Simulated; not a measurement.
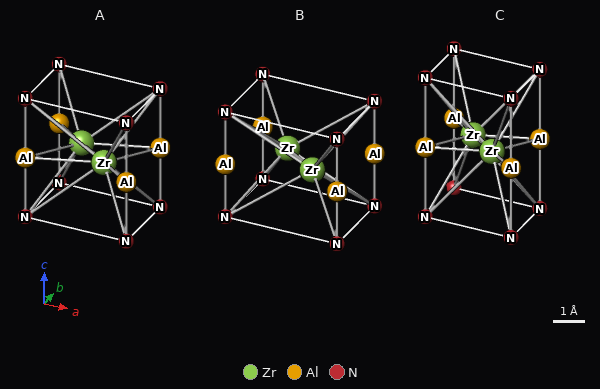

3 geometries from one relaxation of crystalline Zr$_{2}$AlN (a generated structure, set up in P6/mmm) (coarse preliminary run), in shuffled order. Style: ball-and-stick. Shown: the cell of the calculation, slightly off an axis.

Theory: DFT PBE, scalar-relativistic, plane waves, PAW. (plane-wave cutoff 420 eV; k-point mesh 6 × 6 × 4; occupations gaussian; smearing width 0.1 eV; no spin polarisation; cell and atoms relaxed; force threshold 0.04 eV/Å; at most 70 steps)

**Order the frames from highest to lowest energy.**

C, A, B. They are steps 0, 4, 12, at +3030 meV per atom, +428 meV per atom relative to the last. After 10 accepted moves (12 points after the start) the energy has fallen by 3030 meV per atom. All forces vanish by symmetry, so only the cell relaxes. Pressure: 75.50 GPa at the start and −0.08 GPa at the end. At 2 points the geometry stayed and the basis and grid were re-selected for the new cell (energy shift of 84.8 meV per atom at most each time). The atoms keep their places relative to the cell (all moves are under 0.005 Å). The drawn cell changes as follows: a = b 3.908 → 5.092 Å (+30.3 %), c 4.708 → 3.547 Å (−24.7 %); the volume changes by +27.9 %. Near-neighbour distances that change, for instance: Al–Zr 2.256 → 2.940 Å, Zr–Zr 2.256 → 2.940 Å, Al–N 2.354 → 1.774 Å, N–Zr 3.261 → 3.433 Å. Near contacts open: Al–Zr (2.26 → 2.94 Å). The space group stays P6/mmm (No. 191).

A run of the PBE cell relaxation behind this (4 atoms in its input) took 9.9 s (wall time) on one thread of AMD EPYC 9R45 (Zen 5), with a peak memory of 0.41 GiB. Launch command: `dft run input.yaml --threads 1 --pin off --max-ram 2560MiB --backend cpu --events-out ev --progress --plain --runs-dir out`. The host was shared with other jobs. The program was a development build.
